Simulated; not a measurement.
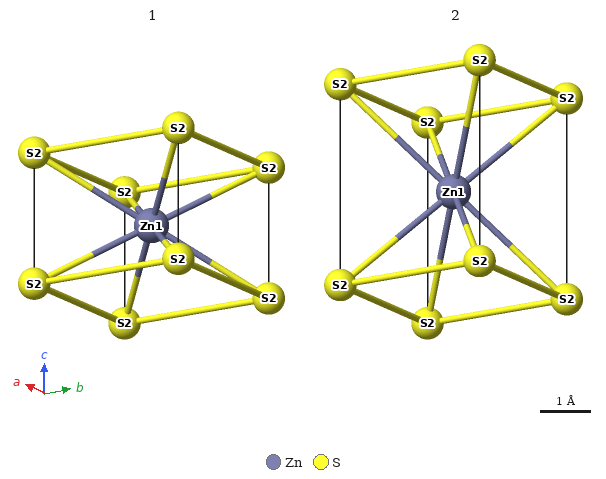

Two geometries of solid ZnS (a generated structure, set up in P4/mmm) (coarse preliminary run), drawn at one scale. One is the start of a relaxation, the other its converged end. The picture is a ball-and-stick view of the cell of the calculation, seen from a free direction.

Computed with DFT PBE, scalar-relativistic, plane waves, PAW. (plane-wave cutoff 420 eV; k-point mesh 6 × 6 × 4; occupations gaussian; smearing width 0.1 eV; no spin polarisation; cell and atoms relaxed; force threshold 0.04 eV/Å; at most 70 steps)

**Which of the two is the end point?**

Structure 1 is the relaxed one. The atoms keep their places relative to the cell (all moves are under 0.005 Å). The drawn cell changes as follows: a = b 3.321 → 3.439 Å (+3.6 %), c 4.222 → 2.752 Å (−34.8 %); the volume changes by −30.1 %. Some distances before and after: S2–S2 4.222 → 2.752 Å, Zn1–S2 3.157 → 2.794 Å, S2–S2 (another image) 3.321 → 3.439 Å. The space group stays P4/mmm (No. 123). After 12 accepted moves (13 points after the start) the energy has fallen by 558 meV per atom. All forces vanish by symmetry, so only the cell relaxes. Pressure: −11.12 GPa at the start and −0.06 GPa at the end. At 1 point the geometry stayed and the basis and grid were re-selected for the new cell (energy shift of 0.7 meV per atom at most each time). Cost: 22 s on 1 thread of Arm Neoverse V2 (shared host), peak memory 0.3 GiB.

Limits of the set-up: the k-point mesh may be coarse for a cell with partly filled bands.
